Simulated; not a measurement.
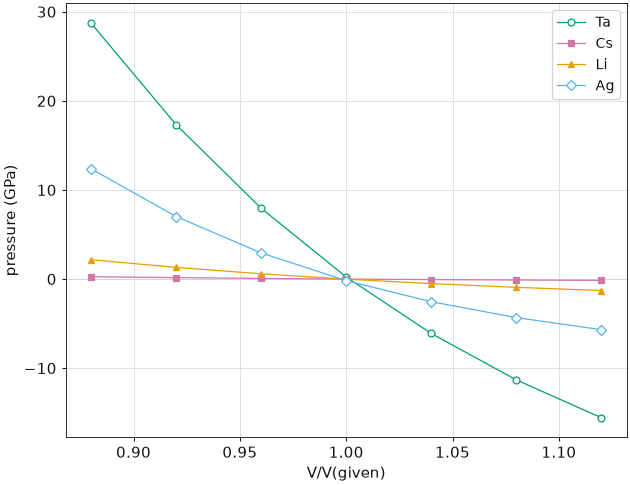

Plotted: pressure against V/V(given), with one curve for each element, for Ag, Cs, Li and Ta (all in space group P6_3/mmc (No. 194)).

How it was computed, with an electronic-structure code: plane-wave DFT, scalar-relativistic PAW made under PBE with cores redone for the functional, no dispersion; the given relaxed cell is scaled uniformly, energy at zero smearing counts from the unscaled cell, pressure at the given Fermi-Dirac smearing is positive in compression. Level: BLYP, no spin polarisation.

- wave cutoff: 420 eV
- smearing width: 0.1 eV

Settings that differ: Ta: k mesh 14×14×7; Cs: k mesh 8×8×4; Li: k mesh 13×13×7; Ag: k mesh 13×13×7; V(given) differs: Ta 19.36 Å³/atom, Cs 124.87 Å³/atom, Li 20.05 Å³/atom, Ag 19.36 Å³/atom.

Order the curves by fitted bulk modulus, smallest first.

Cs 2, Li 14, Ag 69, Ta 174 GPa.

For Ta: read off the course of the pressure.

It falls from 28.74 GPa at V/V(given) 0.88 to −15.56 GPa at 1.12, and changes sign near 1.00.

For Cs: what does the pressure do across the range?

It falls from 0.27 GPa at V/V(given) 0.88 to −0.14 GPa at 1.12, and changes sign near 1.01.

For Li: what does the pressure do across the range?

It falls from 2.18 GPa at V/V(given) 0.88 to −1.28 GPa at 1.12, and changes sign near 1.00.

For Ag: how does the pressure vary with V/V(given)?

It falls from 12.39 GPa at V/V(given) 0.88 to −5.67 GPa at 1.12, and changes sign near 1.00.

Timing: 28 timed runs behind this (BLYP equation of state; inputs of 2 atoms) needed 0.4 to 6.7 s of wall time each (median 1.5 s), on 2 threads of various Arm Neoverse and Intel Xeon processors (where recorded). Some hosts were shared, so the times are rough. The program was a development build.
